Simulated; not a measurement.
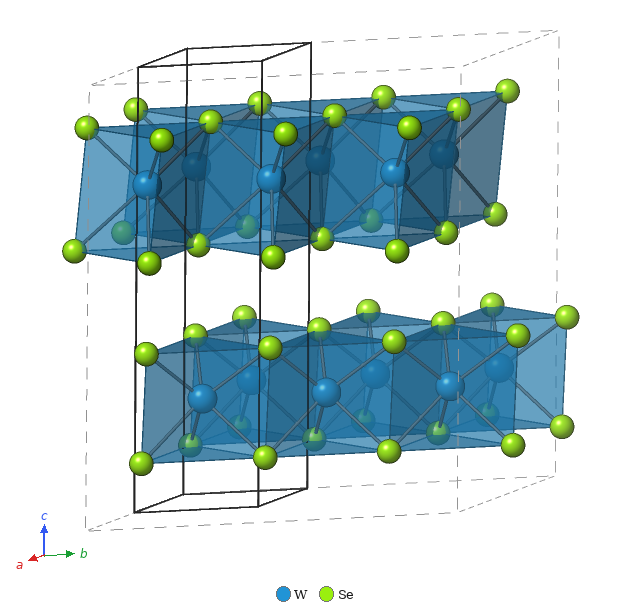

Shown here is a polyhedral view of the crystal, taken slightly off an axis. Solid lines give the unit cell, repeated here 2×3×1 times. A few atoms beyond the faces are included.

The lattice constants are a = 3.33 Å, b = 3.48 Å, c = 12.56 Å, α = 87.81°, β = 91.15°, γ = 121.73°.

The composition is WSe₂.

> Describe the environment of the Se atoms.

Each Se has three W in a trigonal pyramidal arrangement at about 2.3 to 2.9 Å.

> What does the coordination shell of W look like?

Six Se in a distorted trigonal prismatic arrangement at about 2.3 to 2.9 Å. Some metal-metal contacts may not be counted.

> How far does the bonding extend?

The contacts within bonding distance build WSe2 layers parallel to (001).

> Identify the parent structure behind the distortion.

It is a distorted form of a primitive hexagonal structure, space group P6_3/mmc (No. 194) within 0.60 Å: 2H molybdenite (MoS₂) type.

> What polyhedra appear, and what do they share?

The polyhedra are WSe6 trigonal prisms; they share edges.

The geometry is that of a known structure type with the cell strained and the atoms shaken on purpose, without relaxation. It went into a calculation with the program.

At this level of theory the cell isn't at rest (force components up to 3.9 eV/Å), so its distances can differ from those at equilibrium, the more so the softer the solid.

Time and hardware: the run behind this (6 atoms in its input) took 71 s (wall time) on 2 threads (processor not recorded). The program was a development build.
